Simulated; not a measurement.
Geometry relaxation, with input and output: InAs

System: InAs (F-43m, 2 atoms in the cell).
Method: DFT, PBE, PAW with the program's default frozen-core files, scalar-relativistic, no spin polarisation.

The structure was built on a prototype by a generator; it need not be a known phase. It belongs to a series of runs on one base structure; here: bulk cell relaxed. Figures and captions count atoms from 1; the log counts them from 0 in places.

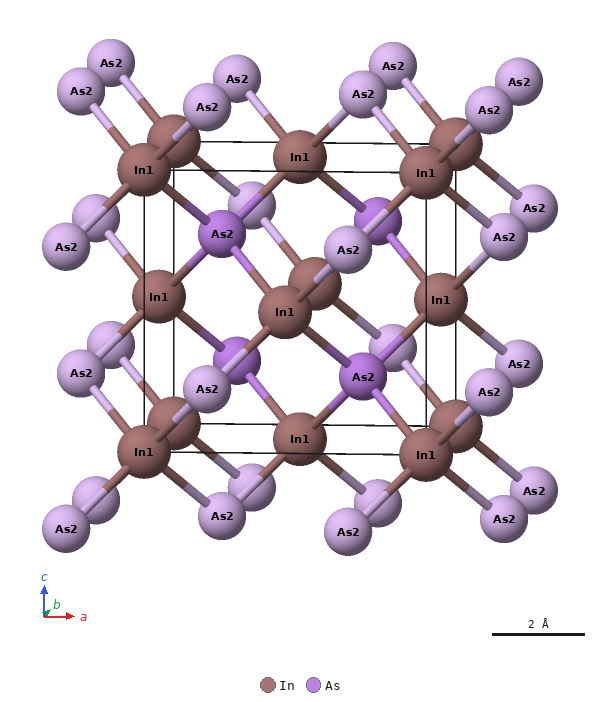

*The structure as given in the input (ball-and-stick view of the cell 4 times as large as that of the calculation, set on its symmetry axes, seen at an oblique angle; neighbours outside the cell are drawn fainter; atoms are numbered from 1 in the order of the input).*

**Results in brief**

| quantity | value |
| --- | --- |
| outcome | converged |
| space group (tolerance 0.01 Å) | F-43m (216) |
| electrons treated | 28 |
| free energy | −10454.4677 eV |
| Fermi energy | 6.976 eV |
| pressure | −0.01 GPa |
| final volume | 59.21 Å³ |
| largest force (length of the vector) at the end | under 0.001 eV/Å |
| final cell | a = 4.375 Å, b = 4.375 Å, c = 4.375 Å, α = 60.00°, β = 60.00°, γ = 60.00° |
| hardware | 1 thread of Arm Neoverse V1, 24 GiB of memory available, shared host |
| wall time | 12 s |
| peak memory | 0.36 GiB |

**Input**
```yaml
crystal:
  lattice:
    - [0.0, 3.107232506, 3.107232506]
    - [3.107232506, 0.0, 3.107232506]
    - [3.107232506, 3.107232506, 0.0]
  atoms:
    - { symbol: In, position: [0.0, 0.0, 0.0] }
    - { symbol: As, position: [0.25, 0.25, 0.25] }
kpoints:
  mp_grid: { grid: [9, 9, 9] }
scf:
  occupations: { method: fermi_dirac, width: 0.02 }
hamiltonian:
  xc: pbe
  pseudopotentials: { kind: paw }
output:
  forces: true
  stress: true
relax:
  f_tol: 0.005
  max_steps: 40
  cell: {}
```

Launched with:
```bash
dft run input.yaml --threads 1 --pin off --max-ram 3584MiB --backend cpu --events-out ev --progress --plain --runs-dir out
```

**What the program printed**
```
Engine: dft, aarch64-unknown-linux-gnu
Pseudopotentials: kind: paw
Pseudopotential: In, paw, valence charge 13, recommended cutoff 420 eV (normal), In.paw
Pseudopotential: As, paw, valence charge 15, recommended cutoff 420 eV (normal), As.paw
Functional definition: PBE
  parameter kappa = 0.804
  parameter beta = 0.06672455060314922
  exchange = pbe_x(kappa = kappa, mu = beta*pi^2/3)
  correlation = pbe_c(beta = beta)
Crystal: 2 atoms, lattice volume = 60.000 Å³
Basis set: ecut = 420 eV, 1211 PW (Γ), exchange–correlation on 60×60×60 points (8 copies of the dense FFT grid, shifted against one another)
Bands: 18, of which v1, the nominal top of the filled ones, is band 14 counted from 1 (13 counted from 0)
Symmetry: 24 space group operations
Space group: F-43m (ITA 216), of the structure as read, at distance tolerance 3.9e-5 Å
k-points: 35 of 729 (time reversal used)
Non-local potential: In, projectors of the file, l = 0: 2, l = 1: 2, l = 2: 2, l = 3: 2
Non-local potential: As, projectors of the file, l = 0: 2, l = 1: 2, l = 2: 3, l = 3: 1
PAW form: soft (Blöchl's): semilocal exchange-correlation on the pseudo side does not see the compensation charge
PAW one-centre angular grid: In, 590 points (default); XC on 64 Gauss nodes
PAW one-centre angular grid: As, 590 points (default); XC on 64 Gauss nodes
Initial density: superposition of atomic densities (neutral atoms: chi_scale 0, normalization atom), corrected by the library's trained network
Initial wavefunctions: pseudopotential atomic-orbital guess
Functional: x = pbe(κ = 0.804, μ = 0.2195149727645171), c = pbe(β = 0.06672455060314922)
SCF iter   1: F=—  HF=-10454.469050 eV  |F-HF|=—  |Δ(HF+E_count)|=         —  Δρ=2.45e-3  dr2=8.12e-3  ethr=1.77e-3  ⟨swp⟩=6.1  Hψ=3054  notcnv=0
preconditioner: auto → none  [insulator: Δε(μ)=0.762 eV  Ē_g=14.399 eV  σ=0.020 eV  W_gap=0.67  n_scr=14 (ndim 8)  ℏωp=20.3 eV  f_vac=0.126  D(μ)=0.09/eV (n_scr^D=0)  ε∞_Penn≈3.0]
SCF iter   2: F=—  HF=-10454.466060 eV  |F-HF|=—  |Δ(HF+E_count)|=   2.99e-3  Δρ=9.26e-4  dr2=6.45e-4  ethr=2.90e-5  ⟨swp⟩=2.6  Hψ=1381  notcnv=0
SCF iter   3: F=—  HF=-10454.465976 eV  |F-HF|=—  |Δ(HF+E_count)|=   8.40e-5  Δρ=2.82e-4  dr2=7.30e-5  ethr=2.30e-6  ⟨swp⟩=2.0  Hψ=1085  notcnv=0
SCF iter   4: F=—  HF=-10454.466033 eV  |F-HF|=—  |Δ(HF+E_count)|=   5.70e-5  Δρ=1.12e-4  dr2=1.06e-5  ethr=2.61e-7  ⟨swp⟩=2.0  Hψ=768  notcnv=0
SCF iter   5: F=—  HF=-10454.466048 eV  |F-HF|=—  |Δ(HF+E_count)|=   1.49e-5  Δρ=3.32e-5  dr2=8.90e-7  ethr=3.80e-8  ⟨swp⟩=2.0  Hψ=1121  notcnv=0
SCF iter   6: F=-10454.466048 eV  HF=-10454.466048 eV  |F-HF|=6.47e-9  |Δ(HF+E_count)|=   3.30e-7  Δρ=5.11e-6  dr2=1.33e-8  ethr=3.57e-10  ⟨swp⟩=5.0  Hψ=2335  notcnv=0
SCF 1 converged in 6 iterations: F = -10454.466048 eV  dr2 = 1.33e-8
  greatest PAW one-centre occupation: 0.999 electrons in one spin orbital (limit 2), on the As atom at site 1 (counted from 0), in its partial waves of l = 2
relax step   1: F+E_penalty+E_count = -10454.46604815 eV  Δ(F+E_penalty+E_count) = +0.000e0 eV  max|allowed force component| = 1.133e-16 eV/Å  Δτ_max = 0.0000 Å  P = -0.632 GPa  Ω = 60.000 Å³  (6 SCF iters, dr2 threshold 1.00e-7 eV, accepted)
Crystal: 2 atoms, lattice volume = 58.871 Å³
Basis set: ecut = 420 eV, 1139 PW (Γ), exchange–correlation on 60×60×60 points (8 copies of the dense FFT grid, shifted against one another)
Initial density: handed on by an earlier stage of this run
Initial wavefunctions: those handed on with the density
iter 1 solved again at ethr=1.05e-6 eV; its pass at ethr=3.10e-3 eV (dr2=2.94e-4 eV) is discarded
SCF iter   1: F=—  HF=-10454.467604 eV  |F-HF|=—  |Δ(HF+E_count)|=         —  Δρ=5.80e-4  dr2=2.78e-4  ethr=1.05e-6  ⟨swp⟩=2.4  Hψ=4001  notcnv=0
preconditioner: auto → none  [insulator: Δε(μ)=0.834 eV  Ē_g=14.463 eV  σ=0.020 eV  W_gap=0.67  n_scr=14 (ndim 8)  ℏωp=20.5 eV  f_vac=0.110  D(μ)=0.09/eV (n_scr^D=0)  ε∞_Penn≈3.0]
SCF iter   2: F=—  HF=-10454.467582 eV  |F-HF|=—  |Δ(HF+E_count)|=   2.25e-5  Δρ=2.59e-4  dr2=3.61e-5  ethr=9.92e-7  ⟨swp⟩=2.0  Hψ=758  notcnv=0
SCF iter   3: F=—  HF=-10454.467591 eV  |F-HF|=—  |Δ(HF+E_count)|=   8.72e-6  Δρ=8.71e-5  dr2=6.24e-6  ethr=1.29e-7  ⟨swp⟩=2.0  Hψ=1110  notcnv=0
SCF iter   4: F=—  HF=-10454.467592 eV  |F-HF|=—  |Δ(HF+E_count)|=   8.92e-7  Δρ=2.26e-5  dr2=2.10e-7  ethr=2.23e-8  ⟨swp⟩=3.0  Hψ=1121  notcnv=0
SCF iter   5: F=-10454.467592 eV  HF=-10454.467592 eV  |F-HF|=1.55e-8  |Δ(HF+E_count)|=   2.37e-7  Δρ=4.91e-6  dr2=9.56e-9  ethr=7.14e-10  ⟨swp⟩=4.0  Hψ=1893  notcnv=0
SCF 2 converged in 5 iterations: F = -10454.467592 eV  dr2 = 9.56e-9
relax step   2: F+E_penalty+E_count = -10454.46759175 eV  Δ(F+E_penalty+E_count) = -1.544e-3 eV  max|allowed force component| = 2.718e-17 eV/Å  Δτ_max = 0.0000 Å  P = +0.272 GPa  Ω = 58.871 Å³  energy of the carried Pulay correction = +2.175e-4 eV  (5 SCF iters, dr2 threshold 2.00e-7 eV, accepted)
Crystal: 2 atoms, lattice volume = 59.207 Å³
iter 1 solved again at ethr=1.18e-7 eV; its pass at ethr=3.10e-3 eV (dr2=3.31e-5 eV) is discarded
SCF iter   1: F=—  HF=-10454.467805 eV  |F-HF|=—  |Δ(HF+E_count)|=         —  Δρ=1.75e-4  dr2=2.55e-5  ethr=1.18e-7  ⟨swp⟩=2.9  Hψ=3737  notcnv=0
preconditioner: auto → none  [insulator: Δε(μ)=0.816 eV  Ē_g=14.439 eV  σ=0.020 eV  W_gap=0.67  n_scr=14 (ndim 8)  ℏωp=20.5 eV  f_vac=0.115  D(μ)=0.09/eV (n_scr^D=0)  ε∞_Penn≈3.0]
SCF iter   2: F=—  HF=-10454.467802 eV  |F-HF|=—  |Δ(HF+E_count)|=   2.66e-6  Δρ=7.78e-5  dr2=3.31e-6  ethr=9.11e-8  ⟨swp⟩=2.0  Hψ=759  notcnv=0
SCF iter   3: F=—  HF=-10454.467803 eV  |F-HF|=—  |Δ(HF+E_count)|=   7.67e-7  Δρ=2.64e-5  dr2=5.80e-7  ethr=1.18e-8  ⟨swp⟩=2.0  Hψ=1115  notcnv=0
SCF iter   4: F=-10454.467803 eV  HF=-10454.467803 eV  |F-HF|=1.72e-8  |Δ(HF+E_count)|=   7.23e-8  Δρ=6.79e-6  dr2=1.92e-8  ethr=6.63e-10  ⟨swp⟩=4.4  Hψ=2162  notcnv=0
SCF 3 converged in 4 iterations: F = -10454.467803 eV  dr2 = 1.92e-8
relax step   3: F+E_penalty+E_count = -10454.46780281 eV  Δ(F+E_penalty+E_count) = -2.111e-4 eV  max|allowed force component| = 4.424e-17 eV/Å  Δτ_max = 0.0000 Å  P = -0.007 GPa  Ω = 59.207 Å³  energy of the carried Pulay correction = +1.524e-4 eV  (4 SCF iters, dr2 threshold 1.86e-7 eV, accepted)
Initial wavefunctions: pseudopotential atomic-orbital guess (no wavefunctions were taken with the density)
iter 1 solved again at ethr=3.45e-7 eV; its pass at ethr=3.10e-3 eV (dr2=9.67e-5 eV) is discarded
SCF iter   1: F=—  HF=-10454.467653 eV  |F-HF|=—  |Δ(HF+E_count)|=         —  Δρ=1.85e-5  dr2=4.44e-8  ethr=3.45e-7  ⟨swp⟩=3.0  Hψ=4528  notcnv=0
eigensolver tolerance schedule: the retry pair's looser diagonalisation over-reported the residual by 2176.62 of it (diagonalisation noise at 0.32 of the residual, at the tolerance the schedule requests for it); recorded, not acted on — ethr = c·dr2/N_el stays at c = 1.0e-1
SCF iter   2: F=—  HF=-10454.467651 eV  |F-HF|=—  |Δ(HF+E_count)|=   1.87e-6  Δρ=9.42e-6  dr2=1.25e-8  ethr=1.59e-10  ⟨swp⟩=2.2  Hψ=1127  notcnv=0
SCF iter   3: F=—  HF=-10454.467651 eV  |F-HF|=—  |Δ(HF+E_count)|=   2.09e-8  Δρ=2.28e-6  dr2=1.86e-9  ethr=4.45e-11  ⟨swp⟩=2.0  Hψ=946  notcnv=0
SCF iter   4: F=—  HF=-10454.467651 eV  |F-HF|=—  |Δ(HF+E_count)|=  8.13e-10  Δρ=4.76e-7  dr2=1.59e-10  ethr=6.65e-12  ⟨swp⟩=2.0  Hψ=1121  notcnv=0
SCF iter   5: F=-10454.467651 eV  HF=-10454.467651 eV  |F-HF|=1.64e-11  |Δ(HF+E_count)|=  5.28e-11  Δρ=1.95e-7  dr2=1.11e-11  ethr=1.00e-12  ⟨swp⟩=4.0  Hψ=2919  notcnv=0
SCF 4 converged in 5 iterations: F = -10454.467651 eV  dr2 = 1.11e-11
relax step   4: F+E_penalty+E_count = -10454.46765096 eV  Δ(F+E_penalty+E_count) = +1.519e-4 eV  max|allowed force component| = 4.886e-17 eV/Å  Δτ_max = 0.0000 Å  P = -0.007 GPa  Ω = 59.207 Å³  stress off target by 7.03e-3 GPa  SCF on the basis re-selected at this cell (its energy is not comparable with the rows above)  (5 SCF iters)
```

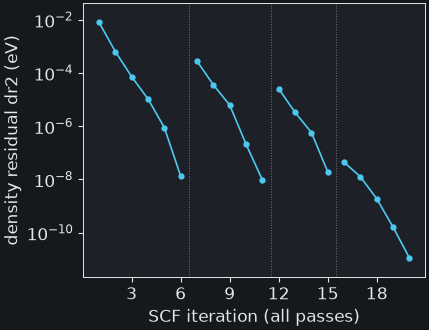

*Convergence of the self-consistent field: density residual dr2 against the SCF iteration. The dotted lines part the SCF passes of the relaxation: geometry steps, rejected trials and re-solves on a re-selected basis.*

The passes take 6, 5, 4 and 5 iterations.

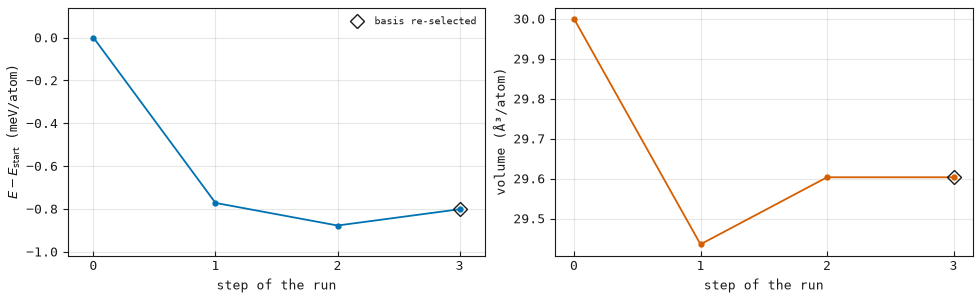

*Progress of the relaxation, step by step (the first geometry is step 0 here and step 1 in the log).*

After 2 geometry steps the energy has fallen by 0.9 meV per atom. All forces vanish by symmetry, so only the cell relaxes. Pressure: −0.63 GPa at the start and −0.01 GPa at the end. No atom moves by more than 0.005 Å relative to the cell. The volume changes by −1.3 %, with a = b = c 6.214 → 6.187 Å (−0.4 %). Among the contacts that change: In1–As2 2.691 → 2.679 Å. The space group stays F-43m (No. 216). A last SCF at the same geometry on a re-selected plane-wave basis shifts the energy by +0.1 meV per atom. (Atoms are counted from 1 in the order of the input.)

```
basis re-selected at this cell: Δ(F+E_penalty+E_count) = +1.519e-4 eV, ΔP = +0.000 GPa vs the last step (what re-selecting the basis moved, of the pressure what is left beyond the Pulay correction that the steps carried, after the strain that the cell walked since its last selection, with what the two solves' SCF thresholds leave and, on support functions, any second-order correction that the steps lacked; it is no measure of the basis error at this ecutwfc). This SCF's stress stands 7.03e-3 GPa from its target on what of the cell is left free (relax.cell.stress_tol is 5.00e-2 GPa) and its largest allowed force component is 4.89e-17 eV/Å (relax.f_tol is 5.00e-3 eV/Å): within both
SCF converged after 5 iterations
Free energy (F): -10454.467651 eV
Harris-Foulkes:  -10454.467651 eV  (|F-HF|=1.64e-11)
Internal energy: -10454.467542 eV  (E = F + TS)
E sigma→0 (E₀):  -10454.467597 eV
Entropy (-TS):   -0.000109 eV (-0.054 meV/atom)
Fermi energy:    6.976357 eV
--- Per-component energies (eV) ---
  E_band       = -333.064739
  E_kinetic    = 345.284014
  E_local      = -3366.422027  (includes V_loc(G=0)·N_el)
  E_nonlocal   = -303.381716
  E_hartree    = 1620.646825
  E_xc         = -293.862455
  E_vxc        = -177.695744  (∫ρ·V_xc dr)
  E_paw        = -5990.606983  (= ΣΔE_a)
  E_vpaw       = -72.142949  (= ΣTr[D̂ρ^β])
  E_aug_tail   = 0.000034  (compensation charges beyond the density's cutoff)
  E_ewald      = -2466.125235
  E_smearing   = -0.000109  (= −TS)
  E_closure    = -0.000000  (closes the sum)
  Σ components = -10454.467651   (vs F -10454.467651, Δ=0.00e0)
--- Forces (eV/Å), atoms counted from 1 ---
  atom   1  In     0.00000000    -0.00000000    -0.00000000
  atom   2  As    -0.00000000     0.00000000     0.00000000
  max |Σ_I F_I| component: 8.73e-17 eV/Å
--- Stress (GPa, compression-positive) ---
       -0.007034       0.000000      -0.000000
        0.000000      -0.007034       0.000000
       -0.000000       0.000000      -0.007034
  P = ⅓ Tr σ = -0.0070 GPa (-0.070 kbar)
--- Relaxed structure (3 steps of the walk, 3 accepted, 1 SCFs on fresh bases) ---
  F+E_penalty+E_count = -10454.46765096 eV   max|allowed force component| = 4.886e-17 eV/Å   (the final SCF, on the basis selected at the relaxed cell)
  cell:  # Å, volume = 59.2066 Å³
    - [2.4839938660365997e-34, 3.0934757629820506, 3.0934757629820506]
    - [3.0934757629820506, 7.929672726193761e-33, 3.0934757629820506]
    - [3.0934757629820506, 3.0934757629820506, 8.165333682715182e-33]
  atoms:
    - { symbol: In, position: [-1.2577214089835368e-33, 1.1415048516852633e-33, 1.3377817040112363e-33] }
    - { symbol: As, position: [0.24999999999999997, 0.24999999999999997, 0.24999999999999997] }
```

**Trajectory as extended XYZ (Å, eV, eV/Å), 4 frames, from step=1 to step=4**
```
2
Lattice="0.0000 3.1072 3.1072 3.1072 0.0000 3.1072 3.1072 3.1072 0.0000" Properties=species:S:1:pos:R:3:forces:R:3 step=1 energy=-10454.46605 pressure_GPa=-0.63
In    0.0000    0.0000    0.0000    0.0000   0.0000   0.0000
As    1.5536    1.5536    1.5536    0.0000   0.0000   0.0000
2
Lattice="0.0000 3.0876 3.0876 3.0876 0.0000 3.0876 3.0876 3.0876 0.0000" Properties=species:S:1:pos:R:3:forces:R:3 step=2 energy=-10454.46759 pressure_GPa=0.27
In    0.0000    0.0000    0.0000    0.0000   0.0000   0.0000
As    1.5438    1.5438    1.5438    0.0000   0.0000   0.0000
2
Lattice="0.0000 3.0935 3.0935 3.0935 0.0000 3.0935 3.0935 3.0935 0.0000" Properties=species:S:1:pos:R:3:forces:R:3 step=3 energy=-10454.46780 pressure_GPa=-0.01
In    0.0000    0.0000    0.0000    0.0000   0.0000   0.0000
As    1.5467    1.5467    1.5467    0.0000   0.0000   0.0000
2
Lattice="0.0000 3.0935 3.0935 3.0935 0.0000 3.0935 3.0935 3.0935 0.0000" Properties=species:S:1:pos:R:3:forces:R:3 step=4 energy=-10454.46765 pressure_GPa=-0.01
In    0.0000    0.0000    0.0000    0.0000   0.0000   0.0000
As    1.5467    1.5467    1.5467    0.0000   0.0000   0.0000
```
